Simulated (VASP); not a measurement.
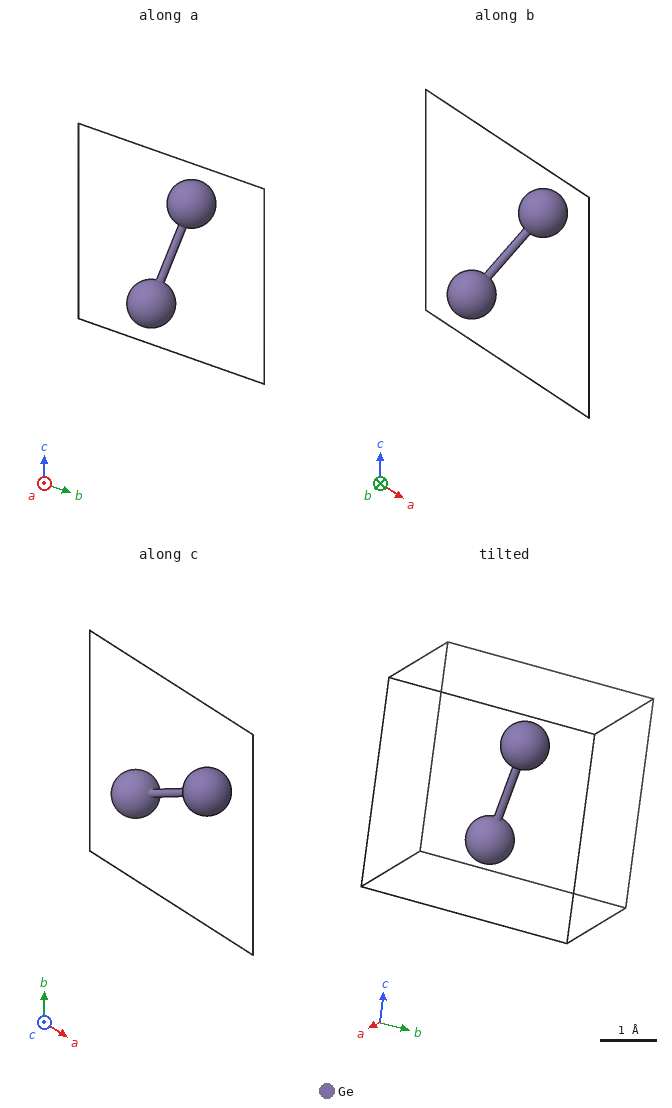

Ball-and-stick drawing of the structure, looking along the a axis, along the b axis, along the c axis and slightly off an axis. Lines trace the edges of the conventional unit cell.

Lattice parameters: a = 3.952 Å, b = 3.978 Å, c = 3.981 Å, α = 92.93°, β = 117.95°, γ = 116.81°.

Question: From the views, write a table of Wyckoff sites, with free fractional coordinates to two decimals.

Answer: Space group P-1 (No. 2).
```tsv
atom	site	x	y	z
Ge	2i	0.72	0.61	0.79
```

It derives from a structure type filled with this element by a generator (whether the element takes this form wasn't checked). Earlier steps of the study may have refined or changed the cell and positions. It was run through VASP as a DFT input.

At this level of theory the cell isn't at rest (compressed, at 15 GPa and force components up to 6.9 eV/Å), so its distances can differ from those at equilibrium, the more so the softer the solid.
